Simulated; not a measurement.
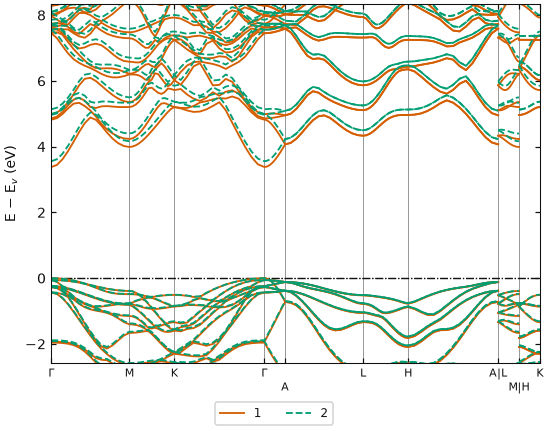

Band structures of MgS, space group P6_3mc, 8 atoms in the cell, by two methods on the same cell. Each is counted from its own valence-band top.

Q: Which curve is which? The methods: PBE+D3(BJ), PBEsol.

A: 1 is PBEsol; 2 is PBE+D3(BJ). PBEsol gives a gap of 3.38 eV along the path and PBE+D3(BJ) gives a gap of 3.56 eV along the path.

Settings. PBEsol: DFT PBEsol, scalar-relativistic, plane waves, PAW, no spin polarisation, 6×6×2 k mesh, 420 eV cutoff, Gaussian smearing of 0.02 eV. PBE+D3(BJ): DFT PBE+D3(BJ), scalar-relativistic, plane waves, PAW, no spin polarisation, 6×6×2 k mesh, 420 eV cutoff.

The structure is an invented one, so it need not be a known or stable phase.

Time and hardware: of two timed runs behind this, the shorter needed 5.1 min of wall time and the longer 5.3 min, on one thread of Intel Xeon at 2.5 GHz (Skylake/Cascade Lake). Shared hosts; development build.
